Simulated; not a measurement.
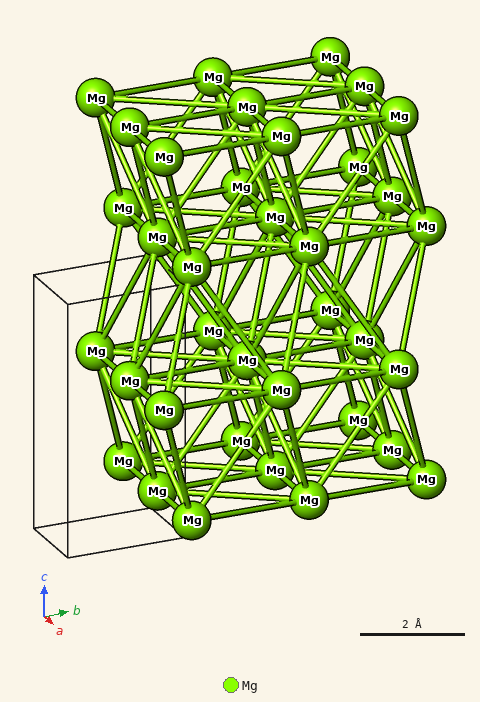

**Figure 1.** The structure as given in the input (ball-and-stick view of the cell of the calculation, repeated 3 × 3 × 2, seen slightly off an axis). An atom can appear more than once, as a periodic image. Near neighbours in the periodic cell (some may lie outside the picture): Mg has 12 Mg at 3.06 to 3.07 Å.

# Geometry relaxation, with input and output: Mg

System: Mg (P6₃/mmc, 2 atoms in the cell).
Method: DFT, PBE, all-electron LAPW, scalar-relativistic, no spin polarisation.

It belongs to a series of runs on one base structure; here: hcp relaxed under pressure, LAPW.

**Log**
```
The last accepted step is kept in [file] (removed where the run ends without a failure and the disk answers)
LAPW: plane waves up to 6.182 Å⁻¹, error target 5.0e-4 eV per atom; small_component_spin mean_spin; Mg in spheres of 1.482 Å, 10 of its electrons in bands, Dirac shells [] (how accurate: hamiltonian.pseudopotentials.lapw.basis_error, Limitations)
Engine: dft, x86_64-unknown-linux-gnu
Pseudopotentials: kind: all_electron
Pseudopotential: Mg, LAPW, valence charge 10, lapw/all_electron/scalar/gaussian/Mg, Koelling and Harmon's equation, gaussian nucleus
Functional definition: PBE
  parameter kappa = 0.804
  parameter beta = 0.06672455060314922
  exchange = pbe_x(kappa = kappa, mu = beta*pi^2/3)
  correlation = pbe_c(beta = beta)
Crystal: 2 atoms, lattice volume = 40.567 Å³
Basis set: ecut = 145.59906171728935 eV, 147 PW (Γ), exchange–correlation at level 2
Bands: 14, of which v1, the nominal top of the filled ones, is band 10 counted from 1 (9 counted from 0)
Symmetry: 24 space group operations
Space group: P63/mmc (ITA 194), of the structure as read, at distance tolerance 3.4e-5 Å
k-points: 120 of 1568
Non-local potential: Mg, projectors of the file, none
Initial density: superposition of atomic densities (chi_scale 0.1, normalization cell)
Initial wavefunctions: plane waves of lowest kinetic energy (no species holds an atomic orbital)
Functional: x = pbe(κ = 0.804, μ = 0.2195149727645171), c = pbe(β = 0.06672455060314922)
iter 1 solved again at ethr=1.35e-4 eV; its pass at ethr=1.00e-1 eV (dr2=2.70e-2 eV) is discarded
SCF iter   1: F=—  HF=-10902.716447 eV  |F-HF|=—  |Δ(HF+E_count)|=         —  Δρ=9.14e-3  dr2=2.71e-2  ethr=1.35e-4  ⟨swp⟩=3.1  Hψ=12641  notcnv=0
preconditioner: auto → none  [metal: Δε(μ)=0.037 eV  Ē_g=7.460 eV  σ=0.080 eV  W_gap=0.12  n_scr=8 (ndim 8)  ℏωp=11.7 eV  f_vac=0.000  D(μ)=0.61/eV (n_scr^D=2)  sad-step TF]
SCF iter   2: F=—  HF=-10902.705302 eV  |F-HF|=—  |Δ(HF+E_count)|=   1.11e-2  Δρ=5.96e-3  dr2=1.29e-2  ethr=1.35e-4  ⟨swp⟩=2.0  Hψ=4592  notcnv=0
iter 3 solved again at ethr=1.37e-6 eV; its pass at ethr=6.47e-5 eV (dr2=2.74e-4 eV) is discarded
SCF iter   3: F=—  HF=-10902.702033 eV  |F-HF|=—  |Δ(HF+E_count)|=   3.27e-3  Δρ=7.73e-4  dr2=2.73e-4  ethr=1.37e-6  ⟨swp⟩=2.0  Hψ=8003  notcnv=0
SCF iter   4: F=—  HF=-10902.702071 eV  |F-HF|=—  |Δ(HF+E_count)|=   3.78e-5  Δρ=1.13e-4  dr2=5.87e-6  ethr=1.36e-6  ⟨swp⟩=2.0  Hψ=4593  notcnv=0
SCF iter   5: F=-10902.702057 eV  HF=-10902.702057 eV  |F-HF|=1.86e-8  |Δ(HF+E_count)|=   1.46e-5  Δρ=8.89e-6  dr2=2.92e-8  ethr=2.93e-8  ⟨swp⟩=2.4  Hψ=4671  notcnv=0
SCF 1 converged in 5 iterations: F = -10902.702057 eV  dr2 = 2.92e-8
relax step   1: F+E_penalty+E_count = -10902.70205666 eV  Δ(F+E_penalty+E_count) = +0.000e0 eV  max|allowed force component| = 6.939e-18 eV/Å  Δτ_max = 0.0000 Å  P = +5.673 GPa  Ω = 40.567 Å³  (5 SCF iters, accepted)
Crystal: 2 atoms, lattice volume = 40.543 Å³
Basis set: ecut = 145.65631069423924 eV, 147 PW (Γ), exchange–correlation at level 2
Initial density: handed on by an earlier stage of this run
Initial wavefunctions: those handed on with the density
iter 1 solved again at ethr=2.52e-10 eV; its pass at ethr=1.00e-1 eV (dr2=5.04e-8 eV) is discarded
SCF iter   1: F=—  HF=-10902.701208 eV  |F-HF|=—  |Δ(HF+E_count)|=         —  Δρ=1.23e-5  dr2=7.53e-8  ethr=2.52e-10  ⟨swp⟩=5.6  Hψ=11000  notcnv=0
preconditioner: auto → none  [metal: Δε(μ)=0.023 eV  Ē_g=7.461 eV  σ=0.080 eV  W_gap=0.07  n_scr=8 (ndim 8)  ℏωp=11.7 eV  f_vac=0.000  D(μ)=0.61/eV (n_scr^D=2)]
SCF iter   2: F=-10902.701209 eV  HF=-10902.701209 eV  |F-HF|=4.61e-9  |Δ(HF+E_count)|=   8.61e-9  Δρ=5.83e-6  dr2=1.61e-8  ethr=2.52e-10  ⟨swp⟩=2.0  Hψ=4591  notcnv=0
SCF 2 converged in 2 iterations: F = -10902.701209 eV  dr2 = 1.61e-8
relax step   2: F+E_penalty+E_count = -10902.70120851 eV  Δ(F+E_penalty+E_count) = +8.481e-4 eV  max|allowed force component| = 5.204e-18 eV/Å  Δτ_max = 0.0000 Å  P = +5.707 GPa  Ω = 40.543 Å³  (2 SCF iters, accepted)
iter 1 solved again at ethr=8.01e-11 eV; its pass at ethr=1.00e-1 eV (dr2=1.60e-8 eV) is discarded
SCF iter   1: F=—  HF=-10902.701208 eV  |F-HF|=—  |Δ(HF+E_count)|=         —  Δρ=5.83e-6  dr2=1.61e-8  ethr=8.01e-11  ⟨swp⟩=2.1  Hψ=8241  notcnv=0  reapply=1
SCF iter   2: F=-10902.701208 eV  HF=-10902.701208 eV  |F-HF|=1.68e-9  |Δ(HF+E_count)|=   2.24e-9  Δρ=2.82e-6  dr2=3.53e-9  ethr=8.01e-11  ⟨swp⟩=2.0  Hψ=4591  notcnv=0
SCF 3 converged in 2 iterations: F = -10902.701208 eV  dr2 = 3.53e-9
relax step   3: F+E_penalty+E_count = -10902.70120843 eV  Δ(F+E_penalty+E_count) = +8.464e-8 eV  max|allowed force component| = 2.891e-18 eV/Å  Δτ_max = 0.0000 Å  P = +5.707 GPa  Ω = 40.543 Å³  stress off target by 1.33e-2 GPa  SCF on the basis re-selected at this cell (its energy is not comparable with the rows above)  (2 SCF iters)
```

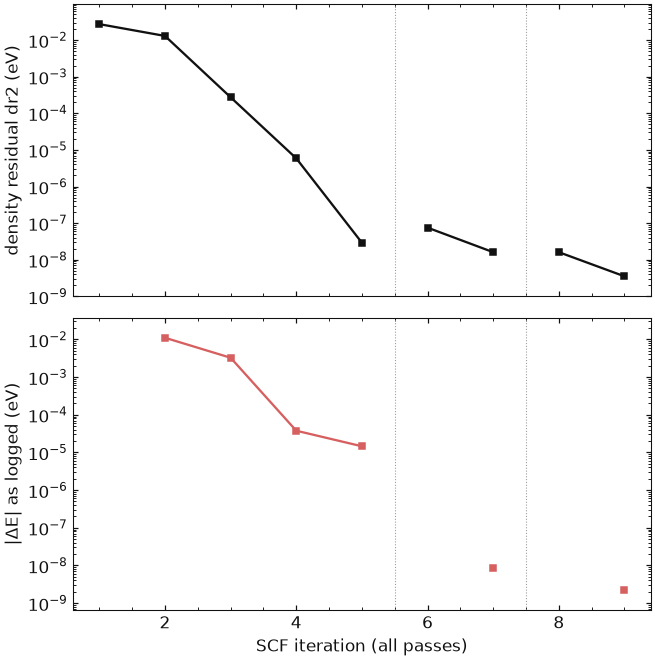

**Figure 2.** Convergence of the self-consistent field: density residual dr2 and size of the energy change against the SCF iteration. The dotted lines part the SCF passes of the relaxation: geometry steps, rejected trials and re-solves on a re-selected basis. The passes take 5, 2 and 2 iterations.

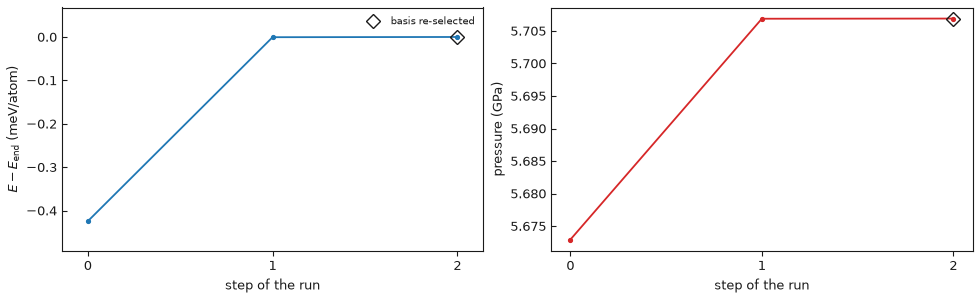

**Figure 3.** Progress of the relaxation, step by step (the first geometry is step 0 here and step 1 in the log). The atoms keep their places relative to the cell (all moves are under 0.005 Å). After 1 geometry step the energy has risen by 0.4 meV per atom. All forces vanish by symmetry, so only the cell relaxes. Pressure: 5.67 GPa at the start and 5.71 GPa at the end. A last SCF at the same geometry on a re-selected plane-wave basis shifts the energy by +0.0 meV per atom.

```
basis re-selected at this cell: Δ(F+E_penalty+E_count) = +8.464e-8 eV, ΔP = +0.000 GPa vs the last step (what re-selecting the basis moved, after the strain that the cell walked since its last selection, with what the two solves' SCF thresholds leave and, on support functions, any second-order correction that the steps lacked; it is no measure of the basis error at this ecutwfc). This SCF's stress stands 1.33e-2 GPa from its target on what of the cell is left free (relax.cell.stress_tol is 3.00e-2 GPa) and its largest allowed force component is 2.89e-18 eV/Å (relax.f_tol is 5.00e-3 eV/Å): within both
SCF converged after 2 iterations
Free energy (F): -10902.701208 eV
Harris-Foulkes:  -10902.701208 eV  (|F-HF|=1.68e-9)
Internal energy: -10902.688020 eV  (E = F + TS)
E sigma→0 (E₀):  -10902.694614 eV
Entropy (-TS):   -0.013189 eV (-6.594 meV/atom)
Fermi energy:    6.473943 eV
--- Per-component energies (eV) ---
  E_band       = -697.325580
  E_kinetic    = 10921.662376
  E_xc         = -896.363388
  E_electrostatic = -20927.987008  (all electrons and nuclei)
  E_smearing   = -0.013189  (= −TS)
  E_closure    = 0.000000  (closes the sum)
  E_atoms      = -10899.778860  (free atoms, spherical and without spin; not in F)
  Σ components = -10902.701208   (vs F -10902.701208, Δ=0.00e0)
  Basis errors (estimates in eV, not in F): energy 1.4e-4 per atom: plane waves 1.3e-4 (6.8e-5 summed), levels above the bands 2.0e-32, relativity 1.6e-9, radial functions 9.4e-6, core shells 3.7e-15; eigenvalues (radial functions only) 1.5e-6; not estimated: angular momenta, meshes, grids; target (lapw.basis_error) 5.0e-4; muffin-tin radii Mg 1.482 Å
--- Forces (eV/Å), atoms counted from 1 ---
  atom   1  Mg    -0.00000000     0.00000000     0.00000000
  atom   2  Mg     0.00000000    -0.00000000     0.00000000
  max |Σ_I F_I| component: 1.16e-18 eV/Å
--- Stress (GPa, compression-positive) ---
        5.703696      -0.000000       0.000000
       -0.000000       5.703696       0.000000
        0.000000       0.000000       5.713303
  P = ⅓ Tr σ = 5.7069 GPa (57.069 kbar)
--- Band table (eV; the first three rows and the last of 120) ---
  k-point 0: bands = ["-69.3910", "-69.3855", "-36.1736", "-36.1278", "-36.1278", "-36.1209", "-36.1201", "-36.1201", "-1.0448", "4.5520", "5.1966", "18.1214", "18.1214", "18.5013"]
  k-point 1: bands = ["-69.3908", "-69.3857", "-36.1716", "-36.1275", "-36.1275", "-36.1230", "-36.1204", "-36.1204", "-0.9493", "3.4858", "6.4233", "18.0955", "18.1897", "18.1897"]
  k-point 2: bands = ["-69.3902", "-69.3863", "-36.1659", "-36.1287", "-36.1267", "-36.1267", "-36.1212", "-36.1212", "-0.6636", "2.3162", "8.0743", "16.0884", "18.3850", "18.3850"]
  k-point 119: bands = ["-69.3843", "-69.3843", "-36.1627", "-36.1627", "-36.1499", "-36.1499", "-36.1307", "-36.1307", "6.3445", "6.3445", "7.0486", "7.0486", "8.7038", "8.7038"]
--- Relaxed structure (2 steps of the walk, 2 accepted, 1 SCFs on fresh bases) ---
  F+E_penalty+E_count = -10902.70120843 eV   max|allowed force component| = 2.891e-18 eV/Å   (the final SCF, on the basis selected at the relaxed cell)
  cell:  # Å, volume = 40.5434 Å³
    - [3.0658538532806947, -5.771731568413646e-11, 0.0]
    - [-1.5329269265903627, 2.6551073212603495, 0.0]
    - [0.0, 0.0, 4.980663163703144]
  atoms:
    - { symbol: Mg, position: [0.3333333333333333, 0.6666666666666666, 0.24999999999999997] }
    - { symbol: Mg, position: [0.6666666666666666, 0.33333333333333337, 0.7499999999999999] }
```

**Trajectory as extended XYZ (Å, eV, eV/Å), 3 frames, from step=1 to step=3**
```
2
Lattice="3.0668 0.0000 0.0000 -1.5334 2.6559 0.0000 0.0000 0.0000 4.9805" Properties=species:S:1:pos:R:3:forces:R:3 step=1 energy=-10902.70206 pressure_GPa=5.67
Mg    0.0000    1.7706    1.2451    0.0000   0.0000   0.0000
Mg    1.5334    0.8853    3.7354    0.0000   0.0000   0.0000
2
Lattice="3.0659 0.0000 0.0000 -1.5329 2.6551 0.0000 0.0000 0.0000 4.9807" Properties=species:S:1:pos:R:3:forces:R:3 step=2 energy=-10902.70121 pressure_GPa=5.71
Mg    0.0000    1.7701    1.2452    0.0000   0.0000   0.0000
Mg    1.5329    0.8850    3.7355    0.0000   0.0000   0.0000
2
Lattice="3.0659 0.0000 0.0000 -1.5329 2.6551 0.0000 0.0000 0.0000 4.9807" Properties=species:S:1:pos:R:3:forces:R:3 step=3 energy=-10902.70121 pressure_GPa=5.71
Mg    0.0000    1.7701    1.2452    0.0000   0.0000   0.0000
Mg    1.5329    0.8850    3.7355    0.0000   0.0000   0.0000
```

This output came from the following input.

**The input**
```yaml
crystal:
  lattice:
    - [3.066792957, 0.0, 0.0]
    - [-1.5333964784, 2.6559206089, 0.0]
    - [0.0, 0.0, 4.9805493601]
  atoms:
    - { symbol: Mg, position: [0.3333333333, 0.6666666667, 0.25] }
    - { symbol: Mg, position: [0.6666666667, 0.3333333333, 0.75] }
kpoints:
  mp_grid: { grid: [14, 14, 8] }
scf:
  occupations: { method: fermi_dirac, width: 0.08 }
hamiltonian:
  xc: pbe
  pseudopotentials: { kind: all_electron, lapw: { basis_error: 0.0005 } }
output:
  forces: true
  stress: true
  eigenvalues: true
relax:
  f_tol: 0.005
  max_steps: 12
  cell: { p_target: 5.7, stress_tol: 0.03 }
```

Launch command:
```bash
dft run input.yaml --threads 1 --pin off --max-ram 3584MiB --backend cpu --events-out ev --progress --plain --runs-dir out
```

**Results in brief**

```json
{"quantity": "outcome", "value": "converged"}
{"quantity": "space group (tolerance 0.01 Å)", "value": "P6₃/mmc (194)"}
{"quantity": "electrons in bands", "value": "20"}
{"quantity": "free energy", "value": "−10902.7012 eV"}
{"quantity": "Fermi energy", "value": "6.474 eV"}
{"quantity": "pressure", "value": "5.71 GPa"}
{"quantity": "final volume", "value": "40.54 Å³"}
{"quantity": "largest force (length of the vector) at the end", "value": "under 0.001 eV/Å"}
{"quantity": "final cell", "value": "a = 3.066 Å, b = 3.066 Å, c = 4.981 Å, α = 90.00°, β = 90.00°, γ = 120.00°"}
{"quantity": "hardware", "value": "1 thread of AMD EPYC (Zen 5), 32 GiB of memory available, shared host"}
{"quantity": "wall time", "value": "5.4 s"}
{"quantity": "peak memory", "value": "0.36 GiB"}
```

**Notes**

The cell was relaxed to the target pressure of the input; what is minimised is then the enthalpy E + pV.
